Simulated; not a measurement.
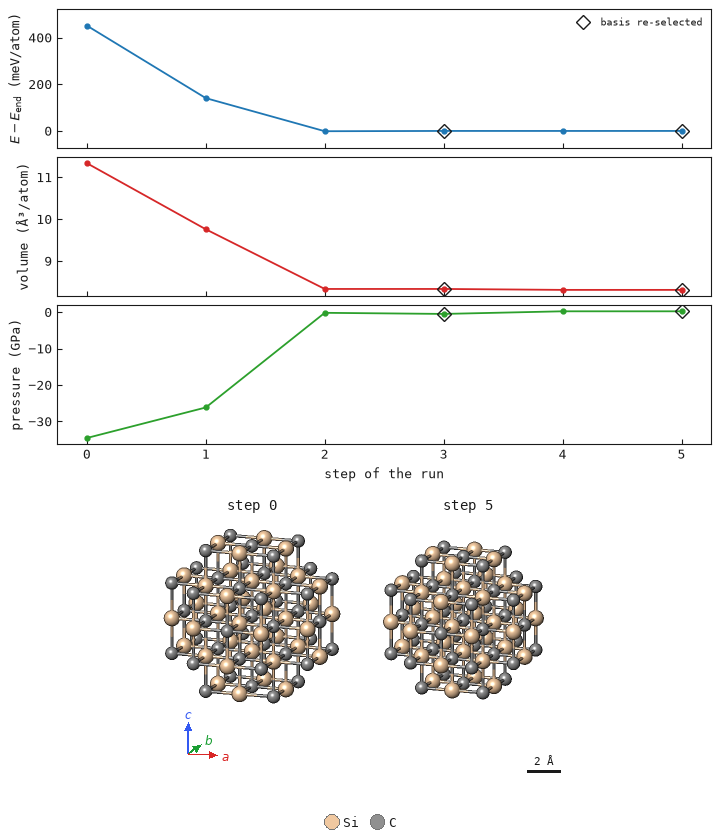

First and last geometry of a relaxation of crystalline SiC (a generated structure, set up in Fm-3m) (coarse preliminary run), with the history of the run. The picture is a ball-and-stick view of the conventional cell (4 times the calculation's cell), seen slightly off an axis. Lengths and directions refer to the drawn axes.

All numbers below come from an electronic-structure code, DFT PBE, scalar-relativistic, plane waves, PAW.

The input:
```yaml
crystal:
  lattice:
    - [0.0, 2.24649281, 2.24649281]
    - [2.24649281, 0.0, 2.24649281]
    - [2.24649281, 2.24649281, 0.0]
  atoms:
    - { symbol: Si, position: [0.0, 0.0, 0.0] }
    - { symbol: C, position: [0.5, 0.5, 0.5] }
basis:
  ecutwfc: 420
kpoints:
  mp_grid: { grid: [6, 6, 6] }
hamiltonian:
  xc: pbe
scf:
  occupations: { method: gaussian, width: 0.1 }
  lower_state_search: "off"
output:
  forces: true
  stress: true
  eigenvalues: true
relax:
  adjacent_minimum: "off"
  f_tol: 0.04
  max_steps: 70
  cell: { stress_tol: 0.4 }
```

Command:
```bash
dft run input.yaml --threads 1 --pin off --max-ram 2560MiB --backend cpu --events-out ev --progress --plain --runs-dir out
```

Q: Did the run converge, and what did it change?

A: It converged. Over 3 accepted moves (5 points after the start) the energy falls by 451 meV per atom. All forces vanish by symmetry, so only the cell relaxes. The pressure goes from −34.53 to 0.24 GPa. The SCF was repeated twice at an unchanged geometry on a basis and grid sized afresh for the cell, which shifted the energy by 1.2 meV per atom at most. The atoms keep their places relative to the cell (all moves are under 0.005 Å). The volume changes by −26.7 %, with a = b = c 4.493 → 4.051 Å (−9.8 %). Near-neighbour distances that change, for instance: Si1–Si1 3.177 → 2.865 Å, Si1–C2 2.246 → 2.026 Å. The space group stays Fm-3m (No. 225).

Timing: a run of the PBE cell relaxation behind this (2 atoms in its input) took 2 s of wall time on one thread of Arm Neoverse V2, with a peak memory of 0.26 GiB. The host was shared with other jobs. The program was a development build.
